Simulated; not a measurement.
Consider BF2.

Input file:

```
crystal:
  lattice:
    - [2.3180598063, -3.7500812219, 0.0]
    - [2.3180598063, 3.7500812219, 0.0]
    - [0.0, 0.0, 7.2348088681]
  atoms:
    - { symbol: B, position: [0.8848405185, 0.1151594815, 0.5] }
    - { symbol: B, position: [0.1151594815, 0.8848405185, 0.5] }
    - { symbol: F, position: [0.2182659346, 0.2182659346, 0.3584834061] }
    - { symbol: F, position: [0.7817340654, 0.7817340654, 0.3584834061] }
    - { symbol: F, position: [0.2182659346, 0.2182659346, 0.6415165939] }
    - { symbol: F, position: [0.7817340654, 0.7817340654, 0.6415165939] }
basis:
  ecutwfc: 420
kpoints:
  mp_grid: { grid: [10, 10, 6] }
hamiltonian:
  xc: pbe
scf:
  occupations: { method: gaussian, width: 0.02 }
output:
  forces: true
  stress: true
  eigenvalues: true
  write_density: true
  write_potential: true
  elf: true
  volumetric_format: npy
relax:
  adjacent_minimum: "off"
  f_tol: 0.01
  max_steps: 80
  cell: { stress_tol: 0.05 }
```

Command:

```sh
dft run input.yaml --threads 1 --pin off --max-ram 2560MiB --backend cpu --events-out ev --progress --plain --runs-dir out
```

Below, planes, directions and counts refer to the conventional cell (a = 4.65 Å, b = 7.61 Å, c = 7.17 Å, α = 90.00°, β = 90.00°, γ = 90.00°).

The fields are those of the relaxed geometry.

Space group Cmmm; started from the random prototype, which need not be the ambient phase.

These are results of an electronic-structure code, DFT PBE, scalar-relativistic, plane waves, PAW, not measurements.

Q: What can the converged valence pseudo-density and electron localisation function tell about the bonding?

A: B–B (1.73 Å): the density is about 0.61 e/Å³ at the midpoint; the ELF is about 0.50 at the midpoint.

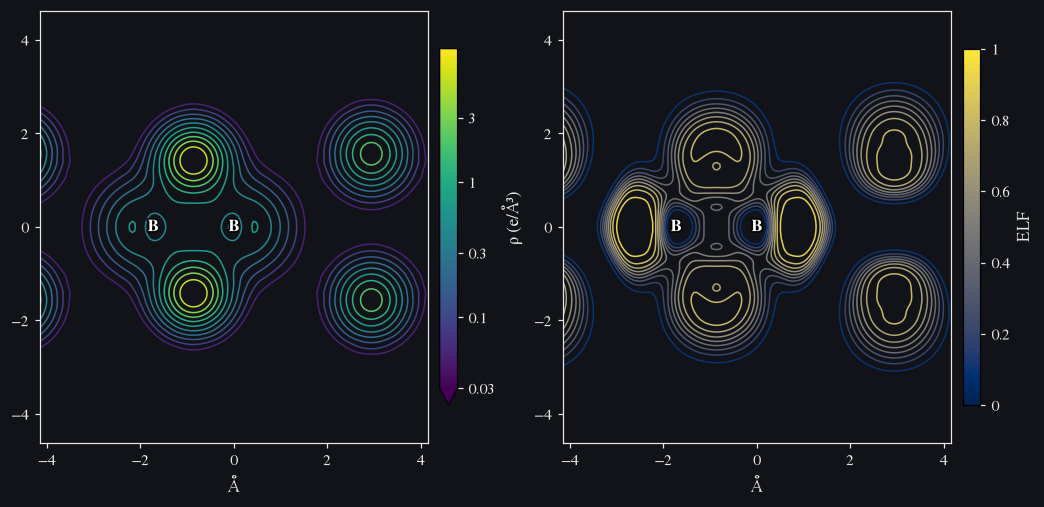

Computed valence pseudo-density and electron localisation function on the (101) plane of the conventional cell, in this order. Atoms just off the plane (F, 0.3 Å away) can leave unmarked features too.

In a PAW calculation such maps are meaningful between the atoms, not at the nuclei.

The PBE cell relaxation behind this (6 atoms in its input) took 2.2 min of wall time on one thread of Intel Xeon at 2.7 GHz, with a peak memory of 0.59 GiB. The host was shared, so the time is rough. The program was a development build.
